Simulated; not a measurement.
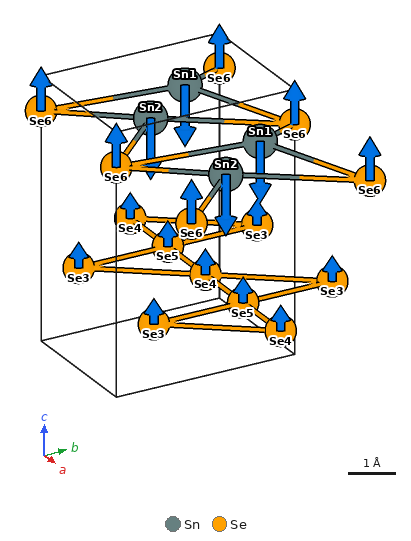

A relaxation of a crystal of SnSe2 (a generated structure, set up in P6mm). The starting structure is drawn; blue arrows show the displacements (the part carried along by the change of the cell is left out), magnified 20 times.

The picture is a ball-and-stick view of the cell of the calculation, repeated 2 × 1 × 1 with one cell outlined, seen slightly off an axis.

All numbers below come from DFT PBE, scalar-relativistic, plane waves, PAW. Set-up: plane-wave cutoff 420 eV; k-point mesh 12 × 12 × 6; occupations gaussian; smearing width 0.1 eV; no spin polarisation; cell and atoms relaxed; force threshold 0.01 eV/Å; at most 80 steps.

What did the optimiser do to the structure, and how much energy did it gain?

After 7 accepted moves (8 points after the start) the energy has fallen by 1.0 meV per atom. The largest force component goes from 0.02 to 0.0025 eV/Å. Pressure: −0.30 GPa at the start and 0.02 GPa at the end. The SCF was repeated once at an unchanged geometry on a basis and grid sized afresh for the cell, which shifted the energy by less than 0.05 meV per atom at most. The largest moves relative to the cell, 0.069 Å, are those of Sn1 and Sn2. Sn2 goes along −c. By element the largest moves are Sn 0.069 Å, Se 0.050 Å. Cell: a = b 5.586 → 5.544 Å (−0.7 %), c 5.834 → 5.832 Å (0.0 %). Volume −1.5 %. Some distances before and after: Sn1–Se3 3.100 → 3.178 Å, Sn1–Se6 3.244 → 3.209 Å, Se3–Se4 2.793 → 2.772 Å. Among the angles between lasting bonds that change: Sn1–Se3–Sn2 62.7° → 60.5°. The space group stays P6mm (No. 183). The run took 9.2 min on 1 thread of Arm Neoverse V2, with other jobs on the host, peak memory 0.71 GiB.

Limits of the set-up: without a dispersion correction the spacing of layers or molecules that only dispersion holds together is unreliable.
